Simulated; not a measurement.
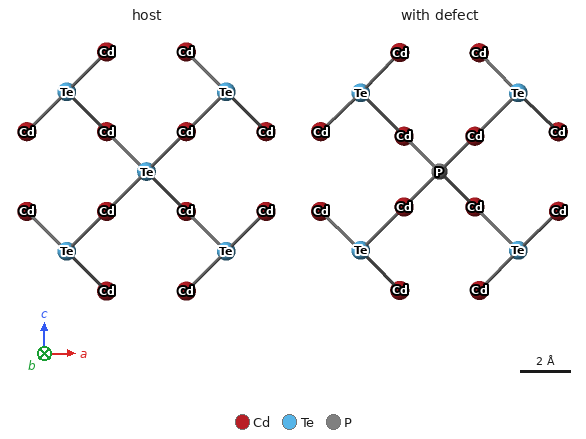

Left: perfect CdTe. Right: the same region with one point defect, after relaxing the atoms in a supercell of 64 sites. Style: ball-and-stick. Shown: the atoms within 6.0 Å of one point, in a slice 5.0 Å thick across the line of sight, along the b axis.

These are results of an electronic-structure code, DFT, PBEsol, PAW, plane waves, not measurements. Set-up: plane-wave cutoff 420 eV; k-point mesh 1 × 1 × 1; mesh shifted by (0.25, 0.25, 0.25); no spin polarisation. Fermi-Dirac smearing of 0.01 eV. A uniform background neutralises the charged cell. The axes drawn are those of the host's conventional cell.

> What kind of defect was made?

A tellurium atom is replaced by phosphorus.

The charge state of the cell is −1.

> What does the relaxation do around it?

In the host the Te atom has 4 Cd at 2.81 Å; the P atom ends with 4 Cd at 2.49 Å. Of the host's atoms, a cadmium atom moves furthest from its site, by 0.32 Å.

Limits of the set-up: the cell is charged, on a uniform background, and energies carry no finite-size correction.

Timing: the PBEsol relaxation behind this (64 atoms in its input) took 15 s of wall time on one NVIDIA GB300 GPU, with 8 threads of Arm Neoverse V2. The machine was shared with other jobs. The program was a development build.
